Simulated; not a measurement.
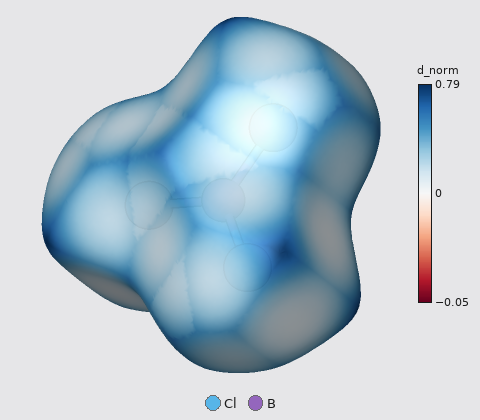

Hirshfeld surface computed for the BCl$_{3}$ molecule in BCl3 (P6_3/m), coloured by d_norm.

The surface is where the fragment's share of the procrystal density (the sum of the densities of spherically averaged neutral Hartree-Fock atoms) equals one half. d_i and d_e are the distances from the surface to the nearest nucleus inside and outside; d_norm adds both, each measured against its van der Waals radius (Alvarez: Cl 1.82 Å, B 1.91 Å), so red marks contacts shorter than the sum of radii, white equal and blue longer.

Source of the atomic positions: coordinates from a relaxation with the program, DFT, PAW plane waves, r2scan; the starting structure was generated, so it need not be a known form of this composition.

```
Cl B
1.0
     6.19523    0.00000    0.00000
    -3.09761    5.36522    0.00000
     0.00000    0.00000    6.66833
Cl B
6 2
Direct
  0.31236 0.93654 0.25000
  0.37582 0.31236 0.75000
  0.06346 0.37582 0.25000
  0.68764 0.06346 0.75000
  0.62418 0.68764 0.25000
  0.93654 0.62418 0.75000
  0.33333 0.66667 0.25000
  0.66667 0.33333 0.75000
```

### Which contact with the surroundings is the closest relative to the atoms' sizes?

Cl···Cl at 3.74 Å, 103 % of the sum of the van der Waals radii.

### How is the surface shared among contacts (both directions of a pair summed)?

Cl···Cl 86 %, B···Cl 14 %.

### Give the size and shape of the surface.

It encloses about 106 Å³, has an area of about 120 Å² and a globularity of 0.90 (1 for a sphere).

The run behind this (8 atoms in its input) took 4.3 min (wall time) on 2 threads of Arm Neoverse N1, with a peak memory of 1 GiB. The command was `dft run input.yaml --threads 2 --pin off --max-ram 2560MiB --backend cpu --events-out ev --progress --plain --runs-dir out`. The host was shared with other jobs. The program was a development build.
